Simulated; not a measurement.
The input:

```
crystal:
  lattice:
    - [4.5478799456, 0.0, -0.0158399575]
    - [0.0, 4.370821578, 0.0]
    - [-0.2377923274, 0.0, 6.3120408801]
  atoms:
    - { symbol: Sn, position: [0.5118894522, 0.5, 0.4938179226] }
    - { symbol: Ge, position: [0.9721845581, 0.0, 0.0157332203] }
    - { symbol: Te, position: [0.0397162403, 0.0, 0.4661631508] }
    - { symbol: Te, position: [0.5602098693, 0.5, 0.9822856664] }
basis:
  ecutwfc: 420
kpoints:
  mp_grid: { grid: [8, 8, 6] }
  band_path:
    path:
      - [0.0, 0.0, 0.0]
      - [0.0, 0.5, 0.0]
      - [0.0, 0.5, 0.5]
      - [0.0, 0.0, 0.5]
      - [0.0, 0.0, 0.0]
      - [-0.5, 0.0, 0.5]
      - [-0.5, 0.5, 0.5]
      - [0.0, 0.5, 0.0]
      - [-0.5, 0.5, 0.0]
      - [-0.5, 0.0, 0.0]
      - [0.0, 0.0, 0.0]
    npoints: 14
hamiltonian:
  xc: pbe
scf:
  occupations: { method: gaussian, width: 0.01 }
  n_extra_bands: 10
output:
  forces: true
  stress: true
  eigenvalues: true
  populations: true
  dos: { projected: true, de: 0.02, nscf_kmesh: { grid: [10, 10, 8] } }
  bader: true
  write_density: true
  write_potential: true
  elf: true
  volumetric_format: npy
```

Run as:
```bash
dft run input.yaml --threads 1 --pin off --max-ram 2560MiB --backend cpu --events-out ev --progress --plain --runs-dir out
```

What does the calculation give for the electronic structure? The path is Γ–Z–D–B–Γ–A–E–Z–C2–Y2–Γ.

The material is gapped. The gap along this path is 0.16 eV and direct: both edges lie at D. The top valence level at D is a single band, not degenerate (spin aside). The top valence band spans 3.1 eV and the lowest conduction band 2.4 eV. The direct gaps are 1.71 eV at Y2, 3.66 eV at Γ and 0.52 eV at A.

The structure is an invented one, so it need not be a known or stable phase. Spin-orbit coupling is left out, which matters for Te.

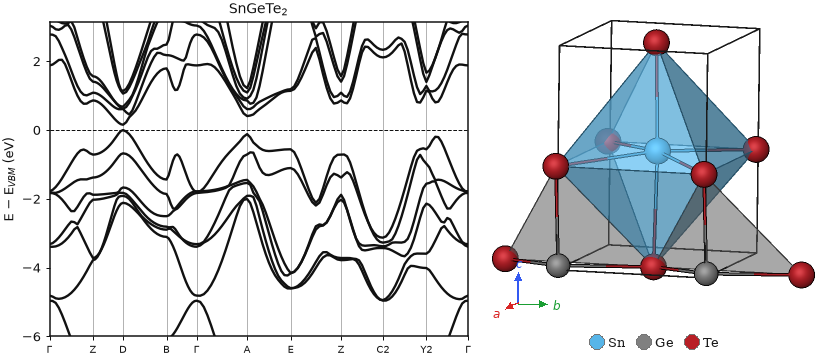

Band structure, beside the structure. Energies are counted from the top of the valence band. The path runs straight from each named point to the next.

The PBE single point behind this (4 atoms in its input) took 6.5 min (wall time) on one thread of Intel Xeon at 2.5 GHz (Skylake/Cascade Lake), with a peak memory of 1 GiB. The host was shared with other jobs. The program was a development build.
